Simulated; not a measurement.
# armchair SiC nanoribbon (N = 8, H edges): bands under strain

Wanted: the relaxed geometry and the bands of the armchair SiC nanoribbon (N = 8, H edges).

Calculated with an electronic-structure code; DFT PBE, plane waves, PAW; relaxation of a wire's period, in the first sound run; inputs show where later runs differ.

### 1. Starting point

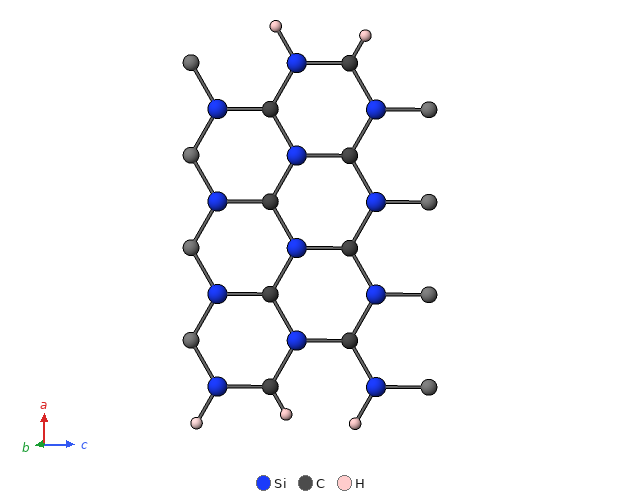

The starting structure, seen from the side, with the c axis across the page (silicon blue, carbon dark grey, hydrogen pink). Some periodic images of atoms are drawn too.

The cell holds 20 atoms: 8 Si, 8 C and 4 H. Its edges and angles: a = 20.311 Å, b = 7.000 Å, c = 5.370 Å, α = 90.0°, β = 90.0°, γ = 90.0°. Vacuum lies along a and b. The structure's axis is c.

### 2. Relaxing the period

Band widths follow the bond lengths, so the wire is relaxed first. The atoms and the third cell vector are free; the box across stays fixed as vacuum. A Fermi-Dirac smearing is set since the result may be a metal. The pressure printed is a third of the stress's trace over the whole box, vacuum included; only the stress along the axis is relaxed.

File input.yaml:

```yaml
crystal:
  lattice:
    - [20.311, 0.0, 0.0]
    - [0.0, 7.0, 0.0]
    - [0.0, 0.0, 5.37]
  atoms:
    - { symbol: Si, position: [0.232866726, 0.5, 0.0] }
    - { symbol: Si, position: [0.385511645, 0.5, 0.0] }
    - { symbol: Si, position: [0.538156564, 0.5, 0.0] }
    - { symbol: Si, position: [0.690801482, 0.5, 0.0] }
    - { symbol: C, position: [0.232866726, 0.5, 0.333333333] }
    - { symbol: C, position: [0.385511645, 0.5, 0.333333333] }
    - { symbol: C, position: [0.538156564, 0.5, 0.333333333] }
    - { symbol: C, position: [0.690801482, 0.5, 0.333333333] }
    - { symbol: H, position: [0.82767025, 0.5, 0.367783985] }
    - { symbol: H, position: [0.187243803, 0.5, 0.432960894] }
    - { symbol: Si, position: [0.309189185, 0.5, 0.5] }
    - { symbol: Si, position: [0.461834104, 0.5, 0.5] }
    - { symbol: Si, position: [0.614479023, 0.5, 0.5] }
    - { symbol: Si, position: [0.767123942, 0.5, 0.5] }
    - { symbol: C, position: [0.309189185, 0.5, 0.833333333] }
    - { symbol: C, position: [0.461834104, 0.5, 0.833333333] }
    - { symbol: C, position: [0.614479023, 0.5, 0.833333333] }
    - { symbol: C, position: [0.767123942, 0.5, 0.833333333] }
    - { symbol: H, position: [0.172320418, 0.5, 0.867783985] }
    - { symbol: H, position: [0.812746864, 0.5, 0.932960894] }
kpoints:
  mp_grid: { grid: [1, 1, 15] }
scf:
  occupations: { method: fermi_dirac, width: 0.05 }
hamiltonian:
  xc: pbe
relax:
  cell: { fix: [a, b, alpha, beta, gamma] }
  max_steps: 45
  f_tol: 0.03
```

Run with:

```
dft run input.yaml --threads 4 --pin off --max-ram 16384MiB --backend cpu --events-out ev --progress --plain --runs-dir out
```

Numbers of over 12 decimals in the logs are rounded to 6 here.

Output:

```text
Engine: dft, aarch64-unknown-linux-gnu
Pseudopotentials: kind: paw
Pseudopotential: Si, paw, valence charge 4, recommended cutoff 420 eV (normal), Si.paw
Pseudopotential: C, paw, valence charge 4, recommended cutoff 420 eV (normal), C.paw
Pseudopotential: H, paw, valence charge 1, recommended cutoff 420 eV (normal), H.paw
Functional definition: PBE
  parameter kappa = 0.804
  parameter beta = 0.066725
  exchange = pbe_x(kappa = kappa, mu = beta*pi^2/3)
  correlation = pbe_c(beta = beta)
Crystal: 20 atoms, lattice volume = 763.490 Å³
Basis set: ecut = 420 eV, 14897 PW (Γ), exchange–correlation on 288×96×72 points (8 copies of the dense FFT grid, shifted against one another)
Bands: 54, of which v1, the nominal top of the filled ones, is band 34 counted from 1 (33 counted from 0)
Symmetry: 4 space group operations
Space group: Pmc21 (ITA 26), of the structure as read, at distance tolerance 9.1e-5 Å
k-points: 8 of 15 (time reversal used)
Non-local potential: Si, projectors of the file, l = 0: 2, l = 1: 2, l = 2: 2
Non-local potential: C, projectors of the file, l = 0: 2, l = 1: 2, l = 2: 1
Non-local potential: H, projectors of the file, l = 0: 2, l = 1: 1
PAW form: soft (Blöchl's): semilocal exchange-correlation on the pseudo side does not see the compensation charge
PAW one-centre angular grid: Si, 110 points (default); XC on 64 Gauss nodes
PAW one-centre angular grid: C, 110 points (default); XC on 64 Gauss nodes
PAW one-centre angular grid: H, 110 points (default); XC on 64 Gauss nodes
Initial density: superposition of atomic densities (neutral atoms: chi_scale 0, normalization atom), corrected by the library's trained network
Initial wavefunctions: pseudopotential atomic-orbital guess
Functional: x = pbe(κ = 0.804, μ = 0.219515), c = pbe(β = 0.066725)
SCF iter   1: F=—  HF=-7151.393887 eV  |F-HF|=—  |Δ(HF+E_count)|=         —  Δρ=1.87e-3  dr2=4.58e-2  ethr=1.77e-3  ⟨swp⟩=9.5  Hψ=2645  notcnv=0  defer=35
preconditioner: auto → Resta (q_TF=auto, 1.823 Å⁻¹)  ε∞=2.2  [insulator: Δε(μ)=2.212 eV  Ē_g=10.082 eV  σ=0.050 eV  W_gap=1.00  n_scr=84 (ndim 8)  ℏωp=11.1 eV  f_vac=0.544  D(μ)=0.00/eV (n_scr^D=0)  ε∞_Penn≈2.2  vacuum switching on, ρ_ref=7.4e-3 e/Å³]
SCF iter   2: F=—  HF=-7151.403811 eV  |F-HF|=—  |Δ(HF+E_count)|=   9.92e-3  Δρ=1.03e-3  dr2=1.07e-2  ethr=6.73e-5  ⟨swp⟩=2.5  Hψ=777  notcnv=0  defer=85
SCF iter   3: F=—  HF=-7151.409855 eV  |F-HF|=—  |Δ(HF+E_count)|=   6.04e-3  Δρ=4.33e-4  dr2=3.34e-3  ethr=1.58e-5  ⟨swp⟩=2.2  Hψ=664  notcnv=0  defer=85
SCF iter   4: F=—  HF=-7151.410104 eV  |F-HF|=—  |Δ(HF+E_count)|=   2.48e-4  Δρ=1.24e-4  dr2=1.62e-4  ethr=4.91e-6  ⟨swp⟩=2.1  Hψ=596  notcnv=0  defer=85
SCF iter   5: F=—  HF=-7151.410125 eV  |F-HF|=—  |Δ(HF+E_count)|=   2.10e-5  Δρ=5.27e-5  dr2=2.54e-5  ethr=2.38e-7  ⟨swp⟩=2.0  Hψ=605  notcnv=0  defer=85
SCF iter   6: F=—  HF=-7151.410983 eV  |F-HF|=—  |Δ(HF+E_count)|=   8.58e-4  Δρ=1.77e-5  dr2=3.88e-6  ethr=3.74e-8  ⟨swp⟩=2.4  Hψ=667  notcnv=0  defer=87
SCF iter   7: F=—  HF=-7151.410984 eV  |F-HF|=—  |Δ(HF+E_count)|=   1.32e-6  Δρ=5.57e-6  dr2=3.79e-7  ethr=5.70e-9  ⟨swp⟩=2.0  Hψ=573  notcnv=0  defer=87
SCF iter   8: F=-7151.410984 eV  HF=-7151.410984 eV  |F-HF|=1.06e-9  |Δ(HF+E_count)|=   1.01e-7  Δρ=2.31e-6  dr2=5.03e-8  ethr=1.47e-10  ⟨swp⟩=5.0  Hψ=1451  notcnv=0
SCF 1 converged in 8 iterations: F = -7151.410984 eV  dr2 = 5.03e-8
  greatest PAW one-centre occupation: 0.652 electrons in one spin orbital (limit 2), on the C atom at site 17 (counted from 0), in its partial waves of l = 0
relax step   1: F+E_penalty+E_count = -7151.41098431 eV  Δ(F+E_penalty+E_count) = +0.000e0 eV  max|allowed force component| = 1.889e0 eV/Å  Δτ_max = 0.0000 Å  P = +0.066 GPa  Ω = 763.490 Å³  fix = [a, b, alpha, beta, gamma]  reactions: a +0.214, b +0.340 GPa  (8 SCF iters, dr2 threshold 1.00e-7 eV, accepted)
Crystal: 20 atoms, lattice volume = 765.373 Å³
Basis set: ecut = 420 eV, 14921 PW (Γ), exchange–correlation on 288×96×72 points (8 copies of the dense FFT grid, shifted against one another)
Initial density: handed on by an earlier stage of this run
Initial wavefunctions: those handed on with the density
iter 1 solved again at ethr=3.99e-5 eV; its pass at ethr=3.10e-3 eV (dr2=2.71e-2 eV) is discarded
SCF iter   1: F=—  HF=-7151.587994 eV  |F-HF|=—  |Δ(HF+E_count)|=         —  Δρ=2.29e-3  dr2=2.73e-2  ethr=3.99e-5  ⟨swp⟩=4.1  Hψ=2088  notcnv=0
preconditioner: auto → Resta (q_TF=auto, 1.822 Å⁻¹)  ε∞=2.2  [insulator: Δε(μ)=2.254 eV  Ē_g=10.066 eV  σ=0.050 eV  W_gap=1.00  n_scr=84 (ndim 8)  ℏωp=11.1 eV  f_vac=0.549  D(μ)=0.00/eV (n_scr^D=0)  ε∞_Penn≈2.2  vacuum switching on, ρ_ref=7.3e-3 e/Å³]
SCF iter   2: F=—  HF=-7151.582722 eV  |F-HF|=—  |Δ(HF+E_count)|=   5.27e-3  Δρ=1.04e-3  dr2=5.37e-3  ethr=3.99e-5  ⟨swp⟩=3.0  Hψ=708  notcnv=0
SCF iter   3: F=—  HF=-7151.582211 eV  |F-HF|=—  |Δ(HF+E_count)|=   5.11e-4  Δρ=3.53e-4  dr2=1.06e-3  ethr=7.90e-6  ⟨swp⟩=2.1  Hψ=603  notcnv=0
SCF iter   4: F=—  HF=-7151.582878 eV  |F-HF|=—  |Δ(HF+E_count)|=   6.68e-4  Δρ=8.56e-5  dr2=8.04e-5  ethr=1.56e-6  ⟨swp⟩=2.0  Hψ=676  notcnv=0
SCF iter   5: F=—  HF=-7151.582878 eV  |F-HF|=—  |Δ(HF+E_count)|=   3.66e-7  Δρ=2.78e-5  dr2=1.11e-5  ethr=1.18e-7  ⟨swp⟩=2.2  Hψ=608  notcnv=0
SCF iter   6: F=-7151.582878 eV  HF=-7151.582878 eV  |F-HF|=2.74e-7  |Δ(HF+E_count)|=   5.78e-9  Δρ=1.09e-5  dr2=8.37e-7  ethr=2.94e-9  ⟨swp⟩=5.0  Hψ=1418  notcnv=0
SCF 2 converged in 6 iterations: F = -7151.582878 eV  dr2 = 8.37e-7
relax step   2: F+E_penalty+E_count = -7151.58287839 eV  Δ(F+E_penalty+E_count) = -1.719e-1 eV  max|allowed force component| = 7.774e-1 eV/Å  Δτ_max = 0.0507 Å  P = +0.028 GPa  Ω = 765.373 Å³  energy of the carried Pulay correction = -8.209e-4 eV  fix = [a, b, alpha, beta, gamma]  reactions: a +0.067, b +0.334 GPa  (6 SCF iters, dr2 threshold 2.00e-6 eV, accepted)
Crystal: 20 atoms, lattice volume = 765.422 Å³
iter 1 solved again at ethr=2.25e-5 eV; its pass at ethr=3.10e-3 eV (dr2=1.53e-2 eV) is discarded
SCF iter   1: F=—  HF=-7151.618106 eV  |F-HF|=—  |Δ(HF+E_count)|=         —  Δρ=1.55e-3  dr2=1.56e-2  ethr=2.25e-5  ⟨swp⟩=3.2  Hψ=1784  notcnv=0
preconditioner: auto → Resta (q_TF=auto, 1.822 Å⁻¹)  ε∞=2.2  [insulator: Δε(μ)=2.308 eV  Ē_g=10.089 eV  σ=0.050 eV  W_gap=1.00  n_scr=84 (ndim 8)  ℏωp=11.1 eV  f_vac=0.549  D(μ)=0.00/eV (n_scr^D=0)  ε∞_Penn≈2.2  vacuum switching on, ρ_ref=7.4e-3 e/Å³]
SCF iter   2: F=—  HF=-7151.614743 eV  |F-HF|=—  |Δ(HF+E_count)|=   3.36e-3  Δρ=6.14e-4  dr2=2.35e-3  ethr=2.25e-5  ⟨swp⟩=2.0  Hψ=655  notcnv=0
SCF iter   3: F=—  HF=-7151.614492 eV  |F-HF|=—  |Δ(HF+E_count)|=   2.50e-4  Δρ=3.00e-4  dr2=6.06e-4  ethr=3.45e-6  ⟨swp⟩=2.0  Hψ=596  notcnv=0
SCF iter   4: F=—  HF=-7151.615268 eV  |F-HF|=—  |Δ(HF+E_count)|=   7.76e-4  Δρ=8.25e-5  dr2=5.83e-5  ethr=8.91e-7  ⟨swp⟩=2.4  Hψ=707  notcnv=0
SCF iter   5: F=—  HF=-7151.615270 eV  |F-HF|=—  |Δ(HF+E_count)|=   1.57e-6  Δρ=2.20e-5  dr2=6.11e-6  ethr=8.58e-8  ⟨swp⟩=2.8  Hψ=706  notcnv=0
SCF iter   6: F=-7151.615270 eV  HF=-7151.615269 eV  |F-HF|=1.22e-7  |Δ(HF+E_count)|=   2.68e-7  Δρ=7.22e-6  dr2=3.46e-7  ethr=2.94e-9  ⟨swp⟩=5.0  Hψ=1432  notcnv=0
SCF 3 converged in 6 iterations: F = -7151.615270 eV  dr2 = 3.46e-7
  greatest PAW one-centre occupation: 0.654 electrons in one spin orbital (limit 2), on the C atom at site 4 (counted from 0), in its partial waves of l = 0
relax step   3: F+E_penalty+E_count = -7151.61526951 eV  Δ(F+E_penalty+E_count) = -3.239e-2 eV  max|allowed force component| = 6.116e-2 eV/Å  Δτ_max = 0.0263 Å  P = +0.138 GPa  Ω = 765.422 Å³  energy of the carried Pulay correction = -8.421e-4 eV  fix = [a, b, alpha, beta, gamma]  reactions: a +0.030, b +0.330 GPa  (6 SCF iters, dr2 threshold 2.00e-6 eV, accepted)
[...]
relax step   4: F+E_penalty+E_count = -7151.61558800 eV  Δ(F+E_penalty+E_count) = -3.185e-4 eV  max|allowed force component| = 2.577e-2 eV/Å  Δτ_max = 0.0070 Å  P = +0.100 GPa  Ω = 765.548 Å³  energy of the carried Pulay correction = -8.971e-4 eV  fix = [a, b, alpha, beta, gamma]  reactions: a -0.021, b +0.330 GPa  (5 SCF iters, dr2 threshold 2.34e-7 eV, accepted)
Initial wavefunctions: pseudopotential atomic-orbital guess (no wavefunctions were taken with the density)
iter 1 solved again at ethr=5.44e-7 eV; its pass at ethr=3.10e-3 eV (dr2=3.70e-4 eV) is discarded
SCF iter   1: F=—  HF=-7151.615373 eV  |F-HF|=—  |Δ(HF+E_count)|=         —  Δρ=1.47e-5  dr2=1.71e-7  ethr=5.44e-7  ⟨swp⟩=5.4  Hψ=3914  notcnv=0
eigensolver tolerance schedule: the retry pair's looser diagonalisation over-reported the residual by 2166.46 of it (diagonalisation noise at 0.61 of the residual, at the tolerance the schedule requests for it); recorded, not acted on — ethr = c·dr2/N_el stays at c = 1.0e-1
preconditioner: auto → Resta (q_TF=auto, 1.822 Å⁻¹)  ε∞=2.2  [insulator: Δε(μ)=2.293 eV  Ē_g=10.081 eV  σ=0.050 eV  W_gap=1.00  n_scr=84 (ndim 8)  ℏωp=11.1 eV  f_vac=0.548  D(μ)=0.00/eV (n_scr^D=0)  ε∞_Penn≈2.2  vacuum switching on, ρ_ref=7.4e-3 e/Å³]
SCF iter   2: F=—  HF=-7151.616350 eV  |F-HF|=—  |Δ(HF+E_count)|=   9.77e-4  Δρ=7.64e-6  dr2=4.93e-8  ethr=2.51e-10  ⟨swp⟩=3.2  Hψ=974  notcnv=0
SCF iter   3: F=—  HF=-7151.616409 eV  |F-HF|=—  |Δ(HF+E_count)|=   5.98e-5  Δρ=3.14e-6  dr2=1.03e-8  ethr=7.25e-11  ⟨swp⟩=2.2  Hψ=720  notcnv=0
SCF iter   4: F=—  HF=-7151.616423 eV  |F-HF|=—  |Δ(HF+E_count)|=   1.40e-5  Δρ=5.86e-7  dr2=4.45e-9  ethr=1.51e-11  ⟨swp⟩=2.6  Hψ=735  notcnv=0
SCF iter   5: F=—  HF=-7151.616424 eV  |F-HF|=—  |Δ(HF+E_count)|=   1.98e-7  Δρ=1.41e-7  dr2=2.12e-10  ethr=6.55e-12  ⟨swp⟩=2.0  Hψ=704  notcnv=0
SCF iter   6: F=-7151.616424 eV  HF=-7151.616424 eV  |F-HF|=3.39e-8  |Δ(HF+E_count)|=   2.66e-9  Δρ=8.38e-8  dr2=3.61e-11  ethr=1.00e-12  ⟨swp⟩=4.8  Hψ=1284  notcnv=0
SCF 5 converged in 6 iterations: F = -7151.616424 eV  dr2 = 3.61e-11
  greatest PAW one-centre occupation: 0.654 electrons in one spin orbital (limit 2), on the C atom at site 17 (counted from 0), in its partial waves of l = 0
relax step   5: F+E_penalty+E_count = -7151.61642360 eV  Δ(F+E_penalty+E_count) = -8.356e-4 eV  max|allowed force component| = 2.570e-2 eV/Å  Δτ_max = 0.0000 Å  P = +0.100 GPa  Ω = 765.548 Å³  fix = [a, b, alpha, beta, gamma]  reactions: a -0.022, b +0.331 GPa  stress off target by 7.56e-3 GPa on what of the cell is left free  SCF on the basis re-selected at this cell (its energy is not comparable with the rows above)  (6 SCF iters)
basis re-selected at this cell: Δ(F+E_penalty+E_count) = -8.356e-4 eV, ΔP = +0.001 GPa vs the last step (what re-selecting the basis moved, of the pressure what is left beyond the Pulay correction that the steps carried, after the strain that the cell walked since its last selection, with what the two solves' SCF thresholds leave and, on support functions, any second-order correction that the steps lacked; it is no m [...]
SCF converged after 6 iterations
Free energy (F): -7151.616424 eV
Harris-Foulkes:  -7151.616424 eV  (|F-HF|=3.39e-8)
Internal energy: -7151.616424 eV  (E = F + TS)
E sigma→0 (E₀):  -7151.616424 eV
Fermi energy:    -0.464488 eV
--- Per-component energies (eV) ---
  E_band       = -493.130042
  E_kinetic    = 1103.197615
  E_local      = -9104.021852  (includes V_loc(G=0)·N_el)
  E_nonlocal   = 428.946658
  E_hartree    = 4024.609723
  E_xc         = -861.178658
  E_vxc        = -894.603815  (∫ρ·V_xc dr)
  E_paw        = -4898.623786  (= ΣΔE_a)
  E_vpaw       = -75.863358  (= ΣTr[D̂ρ^β])
  E_aug_tail   = -0.005051  (compensation charges beyond the density's cutoff)
  E_ewald      = 2155.458927
  E_smearing   = -0.000000  (= −TS)
  E_closure    = 0.000000  (closes the sum)
  Σ components = -7151.616424   (vs F -7151.616424, Δ=0.00e0)
--- Forces (eV/Å), atoms counted from 1 ---
  atom   1  Si     0.00128564    -0.00000000    -0.00132522
  atom   2  Si     0.00247740    -0.00000000     0.00159630
  atom   3  Si     0.00186800    -0.00000000    -0.00112961
  atom   4  Si     0.00089880    -0.00000000    -0.00043686
  atom   5  C     -0.01357768     0.00000000    -0.01290135
  atom   6  C      0.00153939    -0.00000000    -0.00080062
  atom   7  C      0.00145351    -0.00000000     0.00085831
  atom   8  C      0.01532536    -0.00000000    -0.00159090
  atom   9  H     -0.02570003     0.00000000     0.01168352
  atom  10  H      0.00078545    -0.00000000     0.00405179
  atom  11  Si    -0.00089880     0.00000000    -0.00043686
  atom  12  Si    -0.00186800     0.00000000    -0.00112961
  atom  13  Si    -0.00247740     0.00000000     0.00159630
  atom  14  Si    -0.00128564     0.00000000    -0.00132522
  atom  15  C     -0.01532536     0.00000000    -0.00159090
  atom  16  C     -0.00145351     0.00000000     0.00085831
  atom  17  C     -0.00153939     0.00000000    -0.00080062
  atom  18  C      0.01357768    -0.00000000    -0.01290135
  atom  19  H      0.02570003    -0.00000000     0.01168352
  atom  20  H     -0.00078545     0.00000000     0.00405179
  max |Σ_I F_I| component: 1.07e-5 eV/Å
--- Stress (GPa, compression-positive) ---
       -0.022366      -0.000000      -0.000000
       -0.000000       0.330979      -0.000000
       -0.000000      -0.000000      -0.007563
  P = ⅓ Tr σ = 0.1004 GPa (1.004 kbar)
--- Relaxed structure (4 steps of the walk, 4 accepted, 1 SCFs on fresh bases) ---
  F+E_penalty+E_count = -7151.61642360 eV   max|allowed force component| = 2.570e-2 eV/Å   (the final SCF, on the basis selected at the relaxed cell)
  cell:  # Å, volume = 765.5479 Å³
    - [20.311, 0.0, 0.0]
    - [0.0, 7.0, 0.0]
    - [0.0, 0.0, 5.384471]
  atoms:
    - { symbol: Si, position: [0.236010, 0.500000, 0.00763467] }
    - { symbol: Si, position: [0.386247, 0.500000, 0.000523655] }
    - { symbol: Si, position: [0.538294, 0.500000, -0.000213102] }
    - { symbol: Si, position: [0.690913, 0.500000, -5.418682386669656e-5] }
    - { symbol: C, position: [0.233980, 0.500000, 0.331495] }
    - { symbol: C, position: [0.385438, 0.500000, 0.332981] }
    - { symbol: C, position: [0.537771, 0.500000, 0.332497] }
    - { symbol: C, position: [0.689877, 0.500000, 0.332805] }
    - { symbol: H, position: [0.827725, 0.500000, 0.369357] }
    - { symbol: H, position: [0.186634, 0.500000, 0.427052] }
    - { symbol: Si, position: [0.309087, 0.500000, 0.499946] }
    - { symbol: Si, position: [0.461706, 0.500000, 0.499787] }
    - { symbol: Si, position: [0.613753, 0.500000, 0.500524] }
    - { symbol: Si, position: [0.763990, 0.500000, 0.507635] }
    - { symbol: C, position: [0.310123, 0.500000, 0.832805] }
    - { symbol: C, position: [0.462229, 0.500000, 0.832497] }
    - { symbol: C, position: [0.614562, 0.500000, 0.832981] }
    - { symbol: C, position: [0.766020, 0.500000, 0.831495] }
    - { symbol: H, position: [0.172275, 0.500000, 0.869357] }
    - { symbol: H, position: [0.813366, 0.500000, 0.927052] }
```

Run time: 43 s. Hardware: 4 threads of Arm Neoverse V1, shared host; peak memory 1.2 GiB; 2.7 min of CPU time.

Relaxation path:

| step | energy less that of the first step (eV) | largest force component (eV/Å) | pressure (GPa) | volume (Å³) |
| --- | --- | --- | --- | --- |
| 1 | 0.0000 | 1.8893 | 0.07 | 763.49 |
| 2 | -0.1719 | 0.7774 | 0.03 | 765.37 |
| 3 | -0.2043 | 0.0612 | 0.14 | 765.42 |
| 4 | -0.2046 | 0.0258 | 0.10 | 765.55 |
| 5* | -0.2054 | 0.0257 | 0.10 | 765.55 |

Relaxation steps marked * repeat the geometry before them on a plane-wave basis chosen anew for their cell, so energy and pressure can jump there.

The run keeps the 4 symmetry operations that it works with, so distortions that break them were not tested.

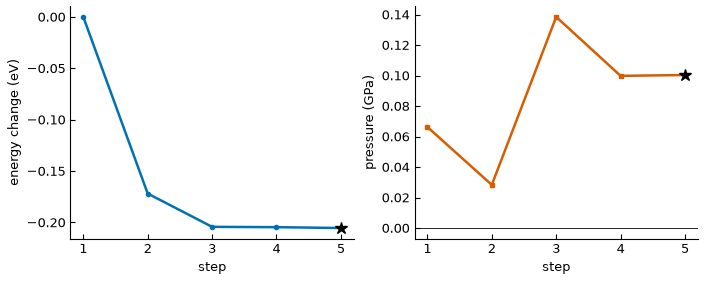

Energy and pressure along the relaxation. Stars mark steps on a basis chosen anew.

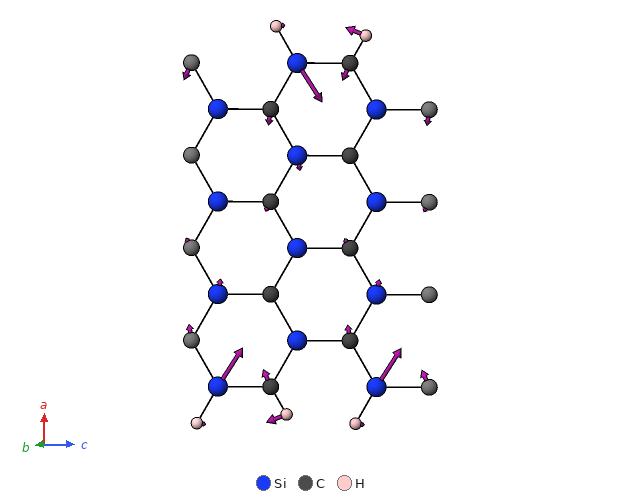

Displacements in the relaxation, exaggerated, measured against the changing cell; the longest in the cell stands for 0.08 Å. Some periodic images of atoms are drawn too.

```
cell as run  before  after  change
      c (Å)   5.370  5.384  +0.3 %
```

The atoms that moved most (Å, along periodic axes as changes of fractional coordinates times the final cell, across vacuum about the mean position):

```csv
atom,dx,dy,dz,length
Si14,-0.064,0.000,0.041,0.076
Si1,0.064,0.000,0.041,0.076
H20,0.012,0.000,-0.032,0.034
H10,-0.012,0.000,-0.032,0.034
C18,-0.023,0.000,-0.010,0.025
C5,0.023,0.000,-0.010,0.025
C15,0.019,0.000,-0.003,0.019
C8,-0.019,0.000,-0.003,0.019
```

This step gave:

* cell length along the wire: 5.384 Å

The cell's length comes to 5.384 Å with spin left out.

[end of part 1 of 3]

[Logs are printed without paths, hosts, clocks, repeated set-up lines and the standing remarks that a program may print on its own settings, such as how far it seeks lower states.]

[Hosts, paths, dates, database ids (printed as entryN), source tags and the programs' standing remarks are cut or masked in the printed files.]
